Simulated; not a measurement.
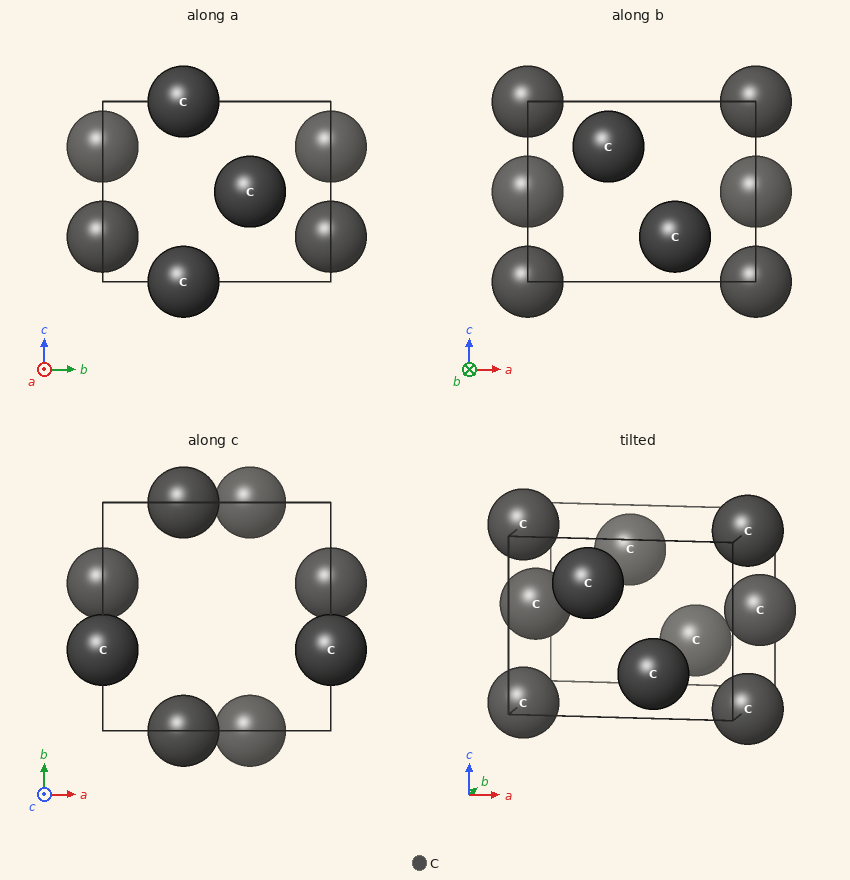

A spheres-only rendering, viewed along the a axis, along the b axis, along the c axis and slightly off an axis. Lines trace the edges of the conventional unit cell.

Lattice parameters: a = 3.1063 Å, b = 3.1063 Å, c = 2.4518 Å, α = 90.000°, β = 90.000°, γ = 90.000°.

**Record the structure as a CIF with its space group and independent sites, with free fractional coordinates to two decimals.**

```cif
data_structure
_symmetry_space_group_name_H-M 'P 41 2 2'
_symmetry_Int_Tables_number 91
_cell_length_a 3.1063
_cell_length_b 3.1063
_cell_length_c 2.4518
_cell_angle_alpha 90.000
_cell_angle_beta 90.000
_cell_angle_gamma 90.000
_cell_volume 23.66
loop_
_atom_site_label
_atom_site_type_symbol
_atom_site_symmetry_multiplicity
_atom_site_Wyckoff_symbol
_atom_site_fract_x
_atom_site_fract_y
_atom_site_fract_z
_atom_site_occupancy
C1 C 4 a 0.35 0.00 0.75 1
```

The starting point was a structure type filled with this element by a generator (whether the element takes this form wasn't checked). Earlier steps of the study may have refined or changed the cell and positions. A calculation with the program used it as input.

The PBE single point behind this (4 atoms in its input) took 63 s of wall time on one thread of Arm Neoverse V1, with a peak memory of 0.33 GiB. Launch command: `dft run input.yaml --threads 1 --pin off --max-ram 2560MiB --backend cpu --events-out ev --progress --plain --runs-dir out`. The host was shared with other jobs. The program was a development build.
